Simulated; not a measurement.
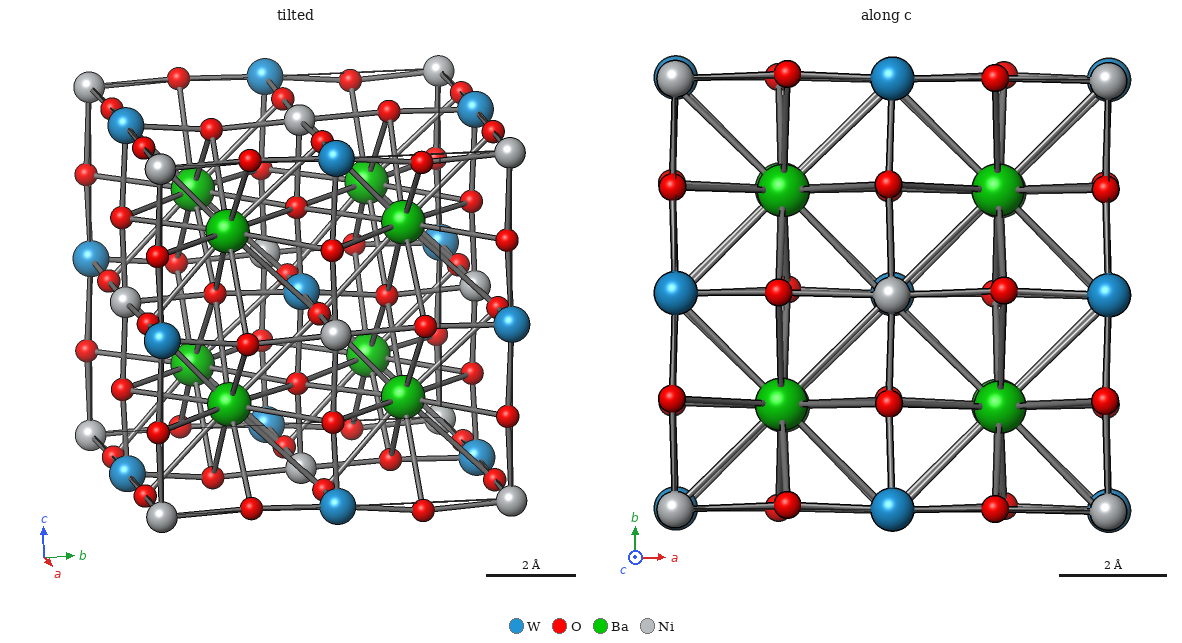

An orthographic ball-and-stick view of the structure, slightly off an axis and along the c axis. The wireframe shows the drawn cell (a repeat of the simulation cell).

The cell is given by a = 8.142 Å, b = 8.098 Å, c = 8.079 Å, α = 90.10°, β = 91.21°, γ = 90.30°.

The composition is Ba2NiWO6.

Describe the environment of the Ba atoms.

Each Ba has twelve O in a distorted cuboctahedral arrangement at about 2.7 to 3.0 Å.

How far does the bonding extend?

The bonds build a three-dimensional framework.

Which symmetric structure lies closest to this one?

It is a distorted form of a face-centred cubic structure, space group Fm-3m (No. 225) within 0.45 Å: double perovskite (elpasolite, K₂NaAlF₆ type).

Where the cell comes from: a known structure type with the cell strained and the atoms shaken on purpose. No relaxation was applied. It was the input of a calculation with the program.

At this level of theory the cell isn't at rest (force components up to 2.8 eV/Å), so its distances can differ from those at equilibrium, the more so the softer the solid.

Timing: the run behind this (10 atoms in its input) took 95 s on 2 threads (processor not recorded). The program was a development build.
